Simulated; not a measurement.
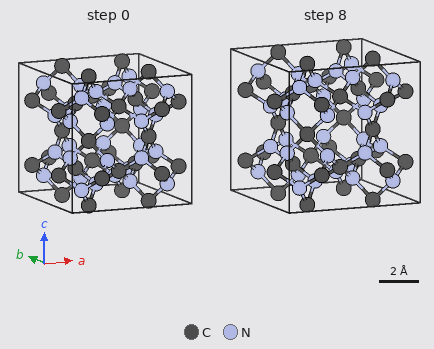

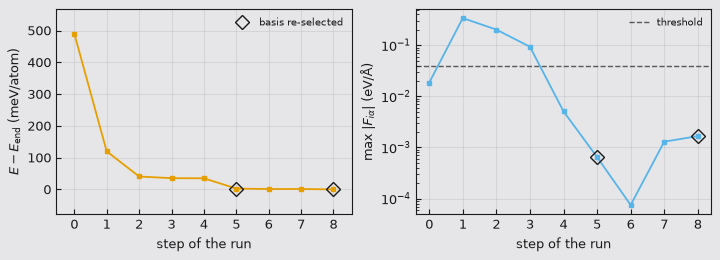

First and last geometry of a relaxation of a crystal of C3N4 (a generated structure, set up in Fm-3m) (coarse preliminary run), with the history of the run. Style: ball-and-stick. Shown: the conventional cell (4 times the calculation's cell), slightly off an axis. Lengths and directions refer to the drawn axes.

All numbers below come from an electronic-structure code, DFT PBE, scalar-relativistic, plane waves, PAW. Settings: plane-wave cutoff 420 eV; k-point mesh 4 × 4 × 4; occupations gaussian; smearing width 0.1 eV; no spin polarisation; cell and atoms relaxed; force threshold 0.04 eV/Å; at most 70 steps.

Did the run converge, and what did it change?

It converged. Over 6 accepted moves (8 points after the start) the energy falls by 490 meV per atom. Largest force component: 0.019 eV/Å at the start, 0.0017 eV/Å at the end. The pressure goes from 110.46 to 0.05 GPa. At 2 points the geometry stayed and the basis and grid were re-selected for the new cell (energy shift of 32.4 meV per atom at most each time). The largest moves relative to the cell, 0.014 Å, are those of N atoms. C stays in place. The volume changes by +30.6 %, with a = b = c 6.889 → 7.530 Å (+9.3 %). Among the contacts that change: C–N 1.436 → 1.566 Å. The space group stays Fm-3m (No. 225).

```json
{"step": "0", "E − E(0), meV/atom": "0.00", "largest force component, eV/Å": "0.0185", "pressure, GPa": "110.46", "volume, Å³/atom": "5.839", "note": ""}
{"step": "1", "E − E(0), meV/atom": "-370.34", "largest force component, eV/Å": "0.3397", "pressure, GPa": "39.32", "volume, Å³/atom": "6.688", "note": ""}
{"step": "2", "E − E(0), meV/atom": "-449.48", "largest force component, eV/Å": "0.2022", "pressure, GPa": "9.16", "volume, Å³/atom": "7.252", "note": ""}
{"step": "3", "E − E(0), meV/atom": "-454.83", "largest force component, eV/Å": "0.0933", "pressure, GPa": "-0.65", "volume, Å³/atom": "7.483", "note": ""}
{"step": "4", "E − E(0), meV/atom": "-455.15", "largest force component, eV/Å": "0.0051", "pressure, GPa": "-0.08", "volume, Å³/atom": "7.470", "note": ""}
{"step": "5", "E − E(0), meV/atom": "-487.52", "largest force component, eV/Å": "0.0006", "pressure, GPa": "5.07", "volume, Å³/atom": "7.470", "note": "same geometry, new basis"}
{"step": "6", "E − E(0), meV/atom": "-488.98", "largest force component, eV/Å": "0.0001", "pressure, GPa": "0.63", "volume, Å³/atom": "7.603", "note": ""}
{"step": "7", "E − E(0), meV/atom": "-488.87", "largest force component, eV/Å": "0.0013", "pressure, GPa": "-0.03", "volume, Å³/atom": "7.624", "note": ""}
{"step": "8", "E − E(0), meV/atom": "-490.15", "largest force component, eV/Å": "0.0017", "pressure, GPa": "0.05", "volume, Å³/atom": "7.624", "note": "same geometry, new basis"}
```

Timing: the PBE cell relaxation behind this (14 atoms in its input) took 26 s of wall time on one thread of Arm Neoverse V1, with a peak memory of 0.36 GiB. Command: `dft run input.yaml --threads 1 --pin off --max-ram 2560MiB --backend cpu --events-out ev --progress --plain --runs-dir out`. The host was shared with other jobs. The program was a development build.
